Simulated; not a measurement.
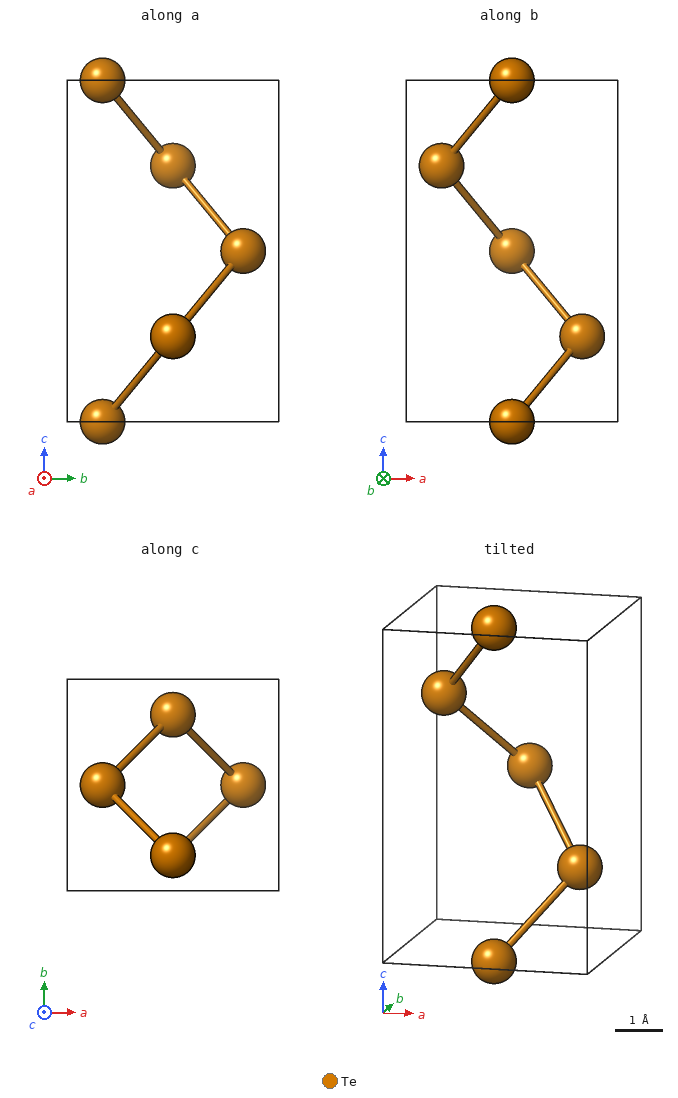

A ball-and-stick rendering, viewed along the a axis, along the b axis, along the c axis and slightly off an axis. The edges of the conventional unit cell are marked.

Lattice parameters: a = 4.529 Å, b = 4.529 Å, c = 7.310 Å, α = 90.00°, β = 90.00°, γ = 90.00°.

### Write down what is shown as a table of Wyckoff sites, with free fractional coordinates to two decimals.

Space group P4_122 (No. 91).
| atom | site | x | y | z |
| --- | --- | --- | --- | --- |
| Te | 4b | 0.83 | 0.50 | 0.25 |

It derives from a structure type filled with this element by a generator (whether the element takes this form wasn't checked). The structure drawn was relaxed with the program, DFT PBE, scalar-relativistic, plane waves, PAW.

The PBE cell relaxation behind this (4 atoms in its input) needed 4.7 min of wall time on one thread of Arm Neoverse V1, with a peak memory of 0.6 GiB. The host was shared, and the program was a development build.
